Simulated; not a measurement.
**Geometry relaxation of ZrSi3 (part 2 of 2)**

The same run, continued: ZrSi3 (P6/mmm, 4 atoms in the cell); DFT PBE, scalar-relativistic, plane waves, PAW, no spin polarisation; cutoff 420 eV, 12×12×16 k-mesh, Gaussian smearing of 0.1 eV. The structure was made by a generator, so it may or may not be a known phase.

Geometry of the input (Å; fractional positions):
```
4.9909  0.0000  0.0000
-2.4955  4.3223  0.0000
0.0000  0.0000  2.9929
Zr 0.0000  0.0000  0.5000
Si 0.5000  0.0000  0.0000
Si -0.0000  0.5000  0.0000
Si 0.5000  0.5000  0.0000
```

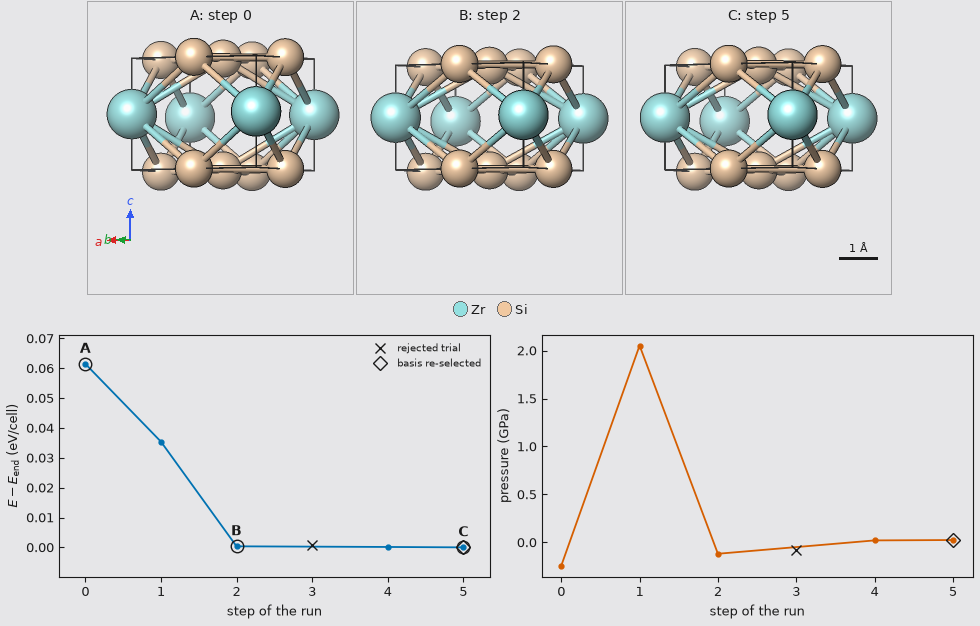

*Frames of the relaxation (ball-and-stick view of the cell of the calculation, seen at an oblique angle) above the curves, on which the letters mark them (the first geometry is step 0 here and step 1 in the log).*

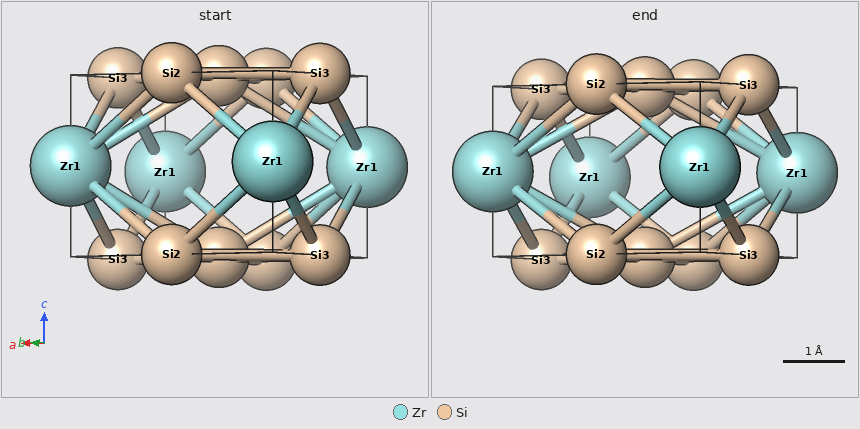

*Before (left) and after (right) the relaxation, at one scale (ball-and-stick view of the cell of the calculation, seen at an oblique angle).*

No atom moves by more than 0.005 Å relative to the cell. Cell: a = b 4.991 → 5.123 Å (+2.7 %), c 2.993 → 2.806 Å (−6.2 %). Volume −1.2 %. Among the contacts that change: Zr1–Zr1 2.993 → 2.806 Å, Si2–Si3 2.495 → 2.562 Å, Zr1–Si2 2.910 → 2.921 Å. The space group stays P6/mmm (No. 191). Over 4 geometry steps the energy falls by 61.3 meV per cell of the calculation. All forces vanish by symmetry, so only the cell relaxes. The pressure goes from −0.24 to 0.02 GPa. The line search rejected the trial step at point 3 (counted from 0) and went back. A last SCF at the same geometry on a re-selected plane-wave basis shifts the energy by −0.1 meV per cell of the calculation. (Atoms are counted from 1 in the order of the input.)

```
basis re-selected at this cell: Δ(F+E_penalty+E_count) = -1.355e-4 eV, ΔP = +0.004 GPa vs the last step (what re-selecting the basis moved, of the pressure what is left beyond the Pulay correction that the steps carried, after the strain that the cell walked since its last selection, with what the two solves' SCF thresholds leave and, on support functions, any second-order correction that the steps lacked; it is no measure of the basis error at this ecutwfc). The dense FFT grid was sized anew with the basis: this SCF ran on 36×36×20 points, the steps before it on 36×36×24, so part of this shift can come from that change (see relax.cell in the input reference). This SCF's stress stands 3.74e-2 GPa from its target on what of the cell is left free (relax.cell.stress_tol is 5.00e-2 GPa) and its largest allowed force component is 7.87e-30 eV/Å (relax.f_tol is 1.00e-2 eV/Å): within both
SCF converged after 6 iterations
Free energy (F): -6091.892486 eV
Harris-Foulkes:  -6091.892486 eV  (|F-HF|=9.09e-13)
Internal energy: -6091.880289 eV  (E = F + TS)
E sigma→0 (E₀):  -6091.886388 eV
Entropy (-TS):   -0.012197 eV (-3.049 meV/atom)
Fermi energy:    12.715087 eV
--- Per-component energies (eV) ---
  E_band       = -39.343378
  E_kinetic    = 460.676034
  E_local      = -828.210520  (includes V_loc(G=0)·N_el)
  E_nonlocal   = 155.722217
  E_hartree    = 298.059407
  E_xc         = -331.002843
  E_vxc        = -336.422351  (∫ρ·V_xc dr)
  E_paw        = -4491.692143  (= ΣΔE_a)
  E_vpaw       = -87.227606  (= ΣTr[D̂ρ^β])
  E_aug_tail   = 0.000040  (compensation charges beyond the density's cutoff)
  E_ewald      = -1355.432481
  E_smearing   = -0.012197  (= −TS)
  E_closure    = 0.000000  (closes the sum)
  Σ components = -6091.892486   (vs F -6091.892486, Δ=0.00e0)
--- Forces (eV/Å), atoms counted from 1 ---
  atom   1  Zr     0.00000000    -0.00000000     0.00000000
  atom   2  Si     0.00000000    -0.00000000    -0.00000000
  atom   3  Si     0.00000000     0.00000000     0.00000000
  atom   4  Si    -0.00000000     0.00000000    -0.00000000
  max |Σ_I F_I| component: 1.06e-29 eV/Å
--- Stress (GPa, compression-positive) ---
        0.037390      -0.000000      -0.000000
       -0.000000       0.037390      -0.000000
       -0.000000      -0.000000      -0.000569
  P = ⅓ Tr σ = 0.0247 GPa (0.247 kbar)
--- Band table (eV; the first three rows and the last of 171) ---
  k-point 0: bands = ["-36.4819", "-14.6580", "-14.6580", "-13.6887", "-0.4332", "5.2426", "5.2426", "5.9860", "8.3867", "8.3867", "9.9204", "14.5538", "15.6238", "15.6238", "15.8613", "15.8613"]
  k-point 1: bands = ["-36.4742", "-14.6496", "-14.6496", "-13.7557", "-0.3600", "5.3126", "5.3126", "6.0442", "8.3791", "8.3791", "10.0900", "14.3346", "15.6428", "15.6428", "15.7282", "15.7282"]
  k-point 2: bands = ["-36.4520", "-14.6255", "-14.6255", "-13.9430", "-0.1428", "5.5225", "5.5225", "6.2168", "8.3507", "8.3507", "10.5229", "13.4259", "15.4172", "15.4172", "15.6028", "15.6702"]
  k-point 170: bands = ["-36.2731", "-15.2746", "-14.4355", "-14.4355", "4.0476", "4.0476", "7.4888", "7.6854", "7.6854", "9.4459", "10.1057", "10.1057", "13.3230", "13.3230", "14.9408", "15.4089"]
--- Relaxed structure (5 steps of the walk, 4 accepted, 1 SCFs on fresh bases) ---
  F+E_penalty+E_count = -6091.89248623 eV   max|allowed force component| = 7.872e-30 eV/Å   (the final SCF, on the basis selected at the relaxed cell)
  cell:  # Å, volume = 63.7830 Å³
    - [5.123240747349171, -2.963277443537241e-11, 0.0]
    - [-2.5616203736489225, 4.436856636922771, 0.0]
    - [0.0, 0.0, 2.805982816685239]
  atoms:
    - { symbol: Zr, position: [-5.407896662509266e-34, -1.9384018850110423e-34, 0.5] }
    - { symbol: Si, position: [0.49999999999999994, 0.0, 0.0] }
    - { symbol: Si, position: [0.0, 0.49999999999999994, 0.0] }
    - { symbol: Si, position: [0.5, 0.5, 0.0] }
```

Trajectory as extended XYZ (Å, eV, eV/Å), 6 frames, from step=1 to step=6
```
4
Lattice="4.9909 0.0000 0.0000 -2.4955 4.3223 0.0000 0.0000 0.0000 2.9929" Properties=species:S:1:pos:R:3:forces:R:3 step=1 energy=-6091.83103 pressure_GPa=-0.24
Zr    0.0000    0.0000    1.4964    0.0000   0.0000   0.0000
Si    2.4955    0.0000    0.0000    0.0000   0.0000   0.0000
Si   -1.2477    2.1611    0.0000    0.0000   0.0000   0.0000
Si    1.2477    2.1611    0.0000    0.0000   0.0000   0.0000
4
Lattice="5.0129 0.0000 0.0000 -2.5065 4.3413 0.0000 0.0000 0.0000 2.8913" Properties=species:S:1:pos:R:3:forces:R:3 step=2 energy=-6091.85708 pressure_GPa=2.05
Zr    0.0000    0.0000    1.4456    0.0000   0.0000   0.0000
Si    2.5065    0.0000    0.0000    0.0000   0.0000   0.0000
Si   -1.2532    2.1707    0.0000    0.0000   0.0000   0.0000
Si    1.2532    2.1707    0.0000    0.0000   0.0000   0.0000
4
Lattice="5.1303 0.0000 0.0000 -2.5651 4.4429 0.0000 0.0000 0.0000 2.8012" Properties=species:S:1:pos:R:3:forces:R:3 step=3 energy=-6091.89214 pressure_GPa=-0.12
Zr    0.0000    0.0000    1.4006    0.0000   0.0000   0.0000
Si    2.5651    0.0000    0.0000    0.0000   0.0000   0.0000
Si   -1.2826    2.2215    0.0000    0.0000   0.0000   0.0000
Si    1.2826    2.2215    0.0000    0.0000   0.0000   0.0000
4
Lattice="5.1152 0.0000 0.0000 -2.5576 4.4299 0.0000 0.0000 0.0000 2.8182" Properties=species:S:1:pos:R:3:forces:R:3 step=4 energy=-6091.89163 pressure_GPa=-0.07 accepted=F
Zr    0.0000    0.0000    1.4091    0.0000   0.0000   0.0000
Si    2.5576    0.0000    0.0000    0.0000   0.0000   0.0000
Si   -1.2788    2.2149    0.0000    0.0000   0.0000   0.0000
Si    1.2788    2.2149    0.0000    0.0000   0.0000   0.0000
4
Lattice="5.1232 0.0000 0.0000 -2.5616 4.4369 0.0000 0.0000 0.0000 2.8060" Properties=species:S:1:pos:R:3:forces:R:3 step=5 energy=-6091.89235 pressure_GPa=0.02
Zr    0.0000    0.0000    1.4030    0.0000   0.0000   0.0000
Si    2.5616    0.0000    0.0000    0.0000   0.0000   0.0000
Si   -1.2808    2.2184    0.0000    0.0000   0.0000   0.0000
Si    1.2808    2.2184    0.0000    0.0000   0.0000   0.0000
4
Lattice="5.1232 0.0000 0.0000 -2.5616 4.4369 0.0000 0.0000 0.0000 2.8060" Properties=species:S:1:pos:R:3:forces:R:3 step=6 energy=-6091.89249 pressure_GPa=0.02
Zr    0.0000    0.0000    1.4030    0.0000   0.0000   0.0000
Si    2.5616    0.0000    0.0000    0.0000   0.0000   0.0000
Si   -1.2808    2.2184    0.0000    0.0000   0.0000   0.0000
Si    1.2808    2.2184    0.0000    0.0000   0.0000   0.0000
```

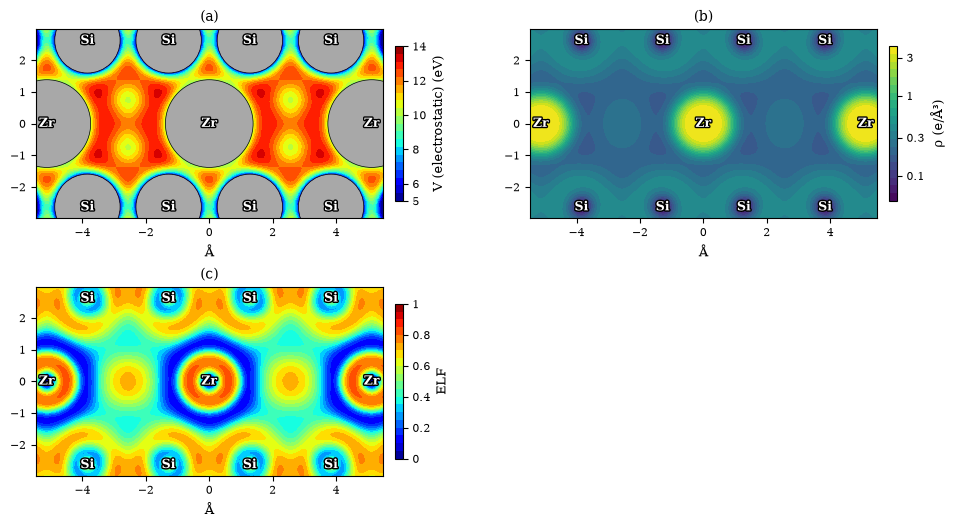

*(a) electrostatic potential (local pseudopotential plus Hartree) felt by an electron; (b) valence charge density (pseudo); (c) ELF on the (011) plane of the conventional cell. Grey discs, where drawn, cover atomic cores.*

The section cuts through Zr and Si sites. Si–Si (2.56 Å): ρ at the midpoint is about 0.37 e/Å³, a local maximum along the line; the ELF peaks at about 0.75 between the atoms, which marks localised, shared-pair bonding. Zr–Si (2.92 Å): the density is about 0.23 e/Å³ at the midpoint; the ELF is about 0.30 at the midpoint (no shared pair; the contact is polar). Away from the nuclei the density in this plane falls to 0.17 e/Å³ at its lowest. The strong features right at Zr lie inside the PAW spheres (semicore, d or f shells) and say nothing about bonding. Outside the cores the potential energy rises away from the atoms and is highest about 1.5 Å from the nearest atoms; outside the discs it spans about 8 eV, and its zero is arbitrary. The plotted fields are those of the smooth pseudo-waves, so they aren't physical inside the PAW spheres.

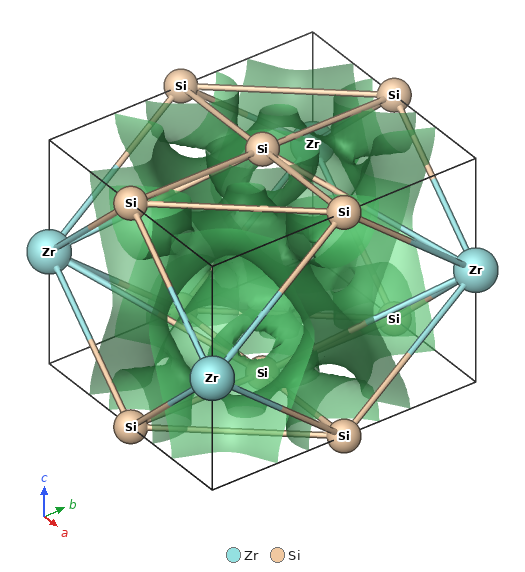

*Isosurface of the electron localisation function at 0.6 (green), seen at an oblique angle. Core shells and regions of very low density are left out. Sticks mark near contacts. The outline is the cell set on symmetry axes.*

Along the contacts the grid gives the following. Zr–Zr (2.81 Å): the ELF is about 0.30 at the midpoint; no localised pair between them.

Results in brief

| quantity | value |
| --- | --- |
| outcome | converged |
| space group (tolerance 0.01 Å) | P6/mmm (191) |
| electrons treated | 24 |
| free energy | −6091.8925 eV |
| Fermi energy | 12.715 eV |
| gap on the k-point mesh | none (metallic) |
| pressure | 0.02 GPa |
| final volume | 63.78 Å³ |
| largest force (length of the vector) at the end | under 0.001 eV/Å |
| final cell | a = 5.123 Å, b = 5.123 Å, c = 2.806 Å, α = 90.00°, β = 90.00°, γ = 120.00° |
| wall time | 79 s |
| peak memory | 0.5 GiB |

Hardware used: one thread of Intel Xeon at 2.7 GHz. The host was shared with other jobs. The program was a development build.
